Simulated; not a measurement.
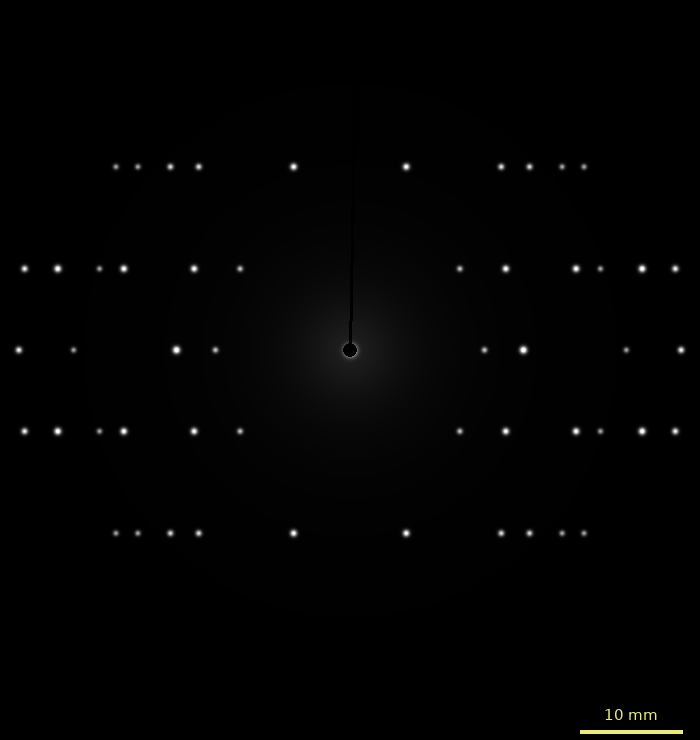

Simulated X-ray rotation photograph: Cu Kα radiation (λ = 1.5418 Å), cylindrical film of radius 30.0 mm unrolled, rotation axis vertical and normal to the beam, kinematic intensities without Lorentz or polarisation factors, the film spanning ±63° about the beam; spots down to d = 1.49 Å.

> Measure the layer lines and find the identity period along the axis.

The first layer line lies 8.0 mm from the equator, so tan ν = 0.267, sin ν = 0.258 and the period is λ/sin ν = 5.98 Å. Further lines follow at 18.1 mm.

The crystal is Te, space group P6_3/mmc (No. 194), a = 4.06 Å, c = 4.39 Å (hexagonal axes). Structure: the input geometry of an electronic-structure calculation (not necessarily at equilibrium); the starting structure was generated, so it need not be a known form of this composition.

> About which axis was it rotated?

About [101] (or an equivalent direction), whose length in the conventional cell is 5.978 Å.

The run behind this (2 atoms in its input) took 36 s of wall time on one thread of Intel Xeon Platinum 8259CL (Skylake/Cascade Lake). The host was shared, so the time is rough. The program was a development build.
